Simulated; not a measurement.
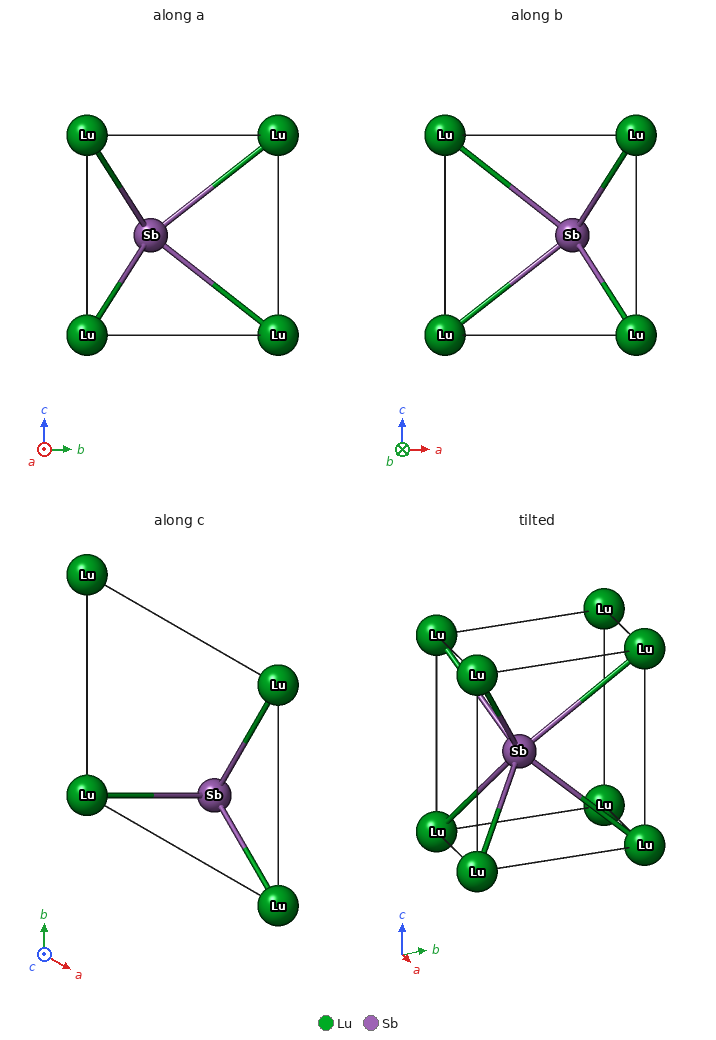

Structure drawing (ball-and-stick), viewed along the a axis, along the b axis, along the c axis and slightly off an axis. One conventional unit cell is framed, with atoms on its boundary repeated.

Lattice parameters: a = 4.1450 Å, b = 4.1450 Å, c = 3.7552 Å, α = 90.000°, β = 90.000°, γ = 120.000°.

**Transcribe the picture into a CIF in P1 with every atom of the cell.**

```cif
data_structure
_symmetry_space_group_name_H-M 'P 1'
_symmetry_Int_Tables_number 1
_cell_length_a 4.1450
_cell_length_b 4.1450
_cell_length_c 3.7552
_cell_angle_alpha 90.000
_cell_angle_beta 90.000
_cell_angle_gamma 120.000
_cell_volume 55.88
loop_
_atom_site_label
_atom_site_type_symbol
_atom_site_fract_x
_atom_site_fract_y
_atom_site_fract_z
_atom_site_occupancy
Lu1 Lu 0.0000 0.0000 0.0000 1
Sb1 Sb 0.6667 0.3333 0.5000 1
```

Its origin is a structure type filled with these elements by a generator (whether the compound takes this form wasn't checked). It is drawn as it came out of a relaxation with the program, DFT PBEsol, scalar-relativistic, plane waves, PAW.

Run time: the PBEsol cell relaxation behind this (2 atoms in its input) took 30 s on 4 threads (processor not recorded). The program was a development build.
